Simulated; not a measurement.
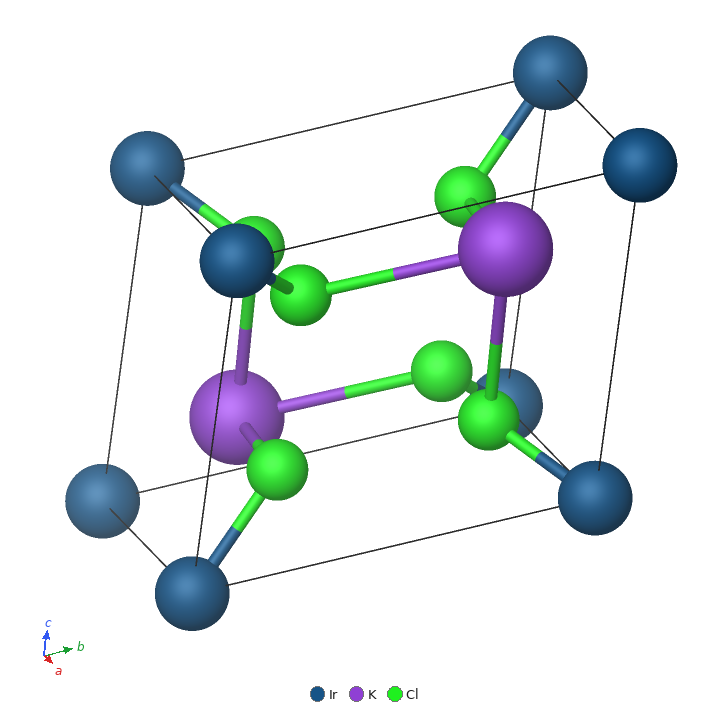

Shown here is a ball-and-stick view of the crystal, taken slightly off an axis. Lines trace the edges of the simulation cell.

```yaml
crystal:
  lattice:
    - [0.00000, 4.96918, 4.96918]
    - [4.96918, 0.00000, 4.96918]
    - [4.96918, 4.96918, 0.00000]
  atoms:
    - { symbol: Ir, position: [0.00000, 0.00000, 0.00000] }
    - { symbol: K, position: [0.25000, 0.25000, 0.25000] }
    - { symbol: K, position: [0.75000, 0.75000, 0.75000] }
    - { symbol: Cl, position: [0.76220, 0.23780, 0.23780] }
    - { symbol: Cl, position: [0.23780, 0.76220, 0.76220] }
    - { symbol: Cl, position: [0.23780, 0.76220, 0.23780] }
    - { symbol: Cl, position: [0.76220, 0.23780, 0.76220] }
    - { symbol: Cl, position: [0.23780, 0.23780, 0.76220] }
    - { symbol: Cl, position: [0.76220, 0.76220, 0.23780] }
```

Calculation details: unnamed code, DFT, PAW plane waves, PBE+U; plane waves up to 420 eV, k-mesh 4×4×4, Gaussian smearing of 0.057 eV, U_eff = 3.71 eV on Ir d, collinear spins. The state is ferromagnetic.

Q: What charge does Bader's analysis assign to each element?

A: K +0.89 e; Ir +1.14 e; Cl -0.49 e.

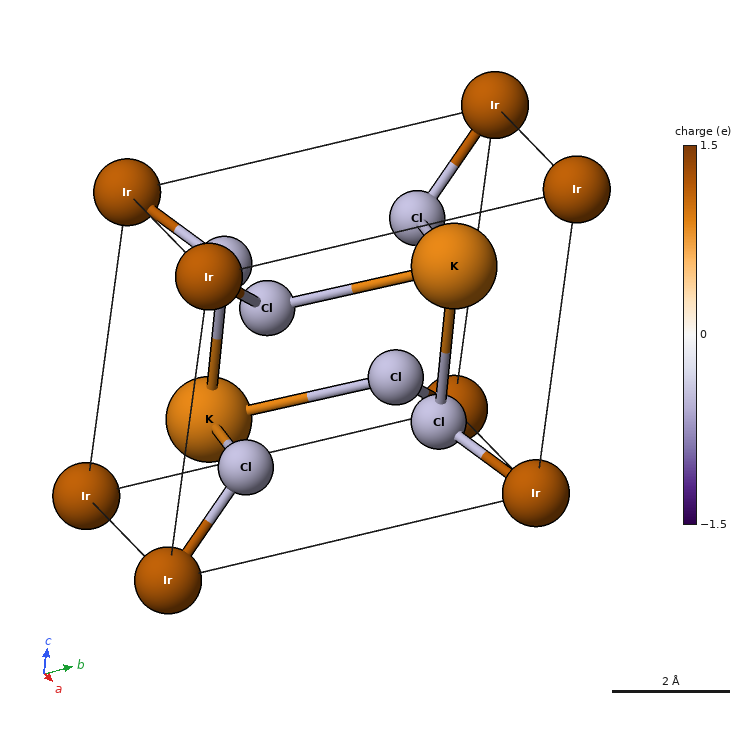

The atoms coloured by those charges.

Provenance: a generated cell, made by putting these elements into a known structure type (the compound may or may not exist in this form); not relaxed. It went into a calculation with the program.

The run behind this (9 atoms in its input) took 2.5 min of wall time on 2 threads (processor not recorded). The program was a development build.
